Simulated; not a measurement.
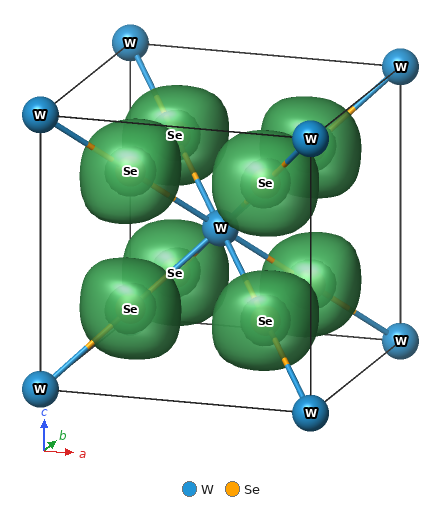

WSe4. Isosurface of the electron localisation function at 0.65 (green), seen slightly off an axis. Core shells and regions of very low density are left out. Sticks mark near contacts.

Space group Im-3m; a structure generated by program, which may or may not match a known phase; spin-polarised.

The calculation used DFT PBE, scalar-relativistic, plane waves, PAW.

In a PAW calculation such maps are meaningful between the atoms, not at the nuclei.

**Describe the localisation domains.**

The ELF exceeds this value in eight regions wrapped around Se (the valence shell of each), counted in one cell of 10 atoms. Regions shared between cells count once.

Values along some short contacts:
W–Se (2.66 Å): the ELF is about 0.40 at the midpoint.

**Which magnetic arrangement did the calculation end in?**

Parallel moments, as they must be, since the calculation's own cell holds one magnetic site; site moments W: +0.8 μB (×2) in one cell of 10 atoms.

**Does the calculation give a band gap?**

It has no gap at the Fermi level in this calculation; for some compounds with open d or f shells that is a failure of the functional, or of the magnetic order tried, and not a property.

Timing: the PBE cell relaxation behind this (5 atoms in its input) took 3.3 min on one thread of Intel Xeon Platinum 8375C (Ice Lake), with a peak memory of 0.73 GiB. The command was `dft run input.yaml --threads 1 --pin off --max-ram 2560MiB --backend cpu --events-out ev --progress --plain --runs-dir out`. The host was shared, and the program was a development build.
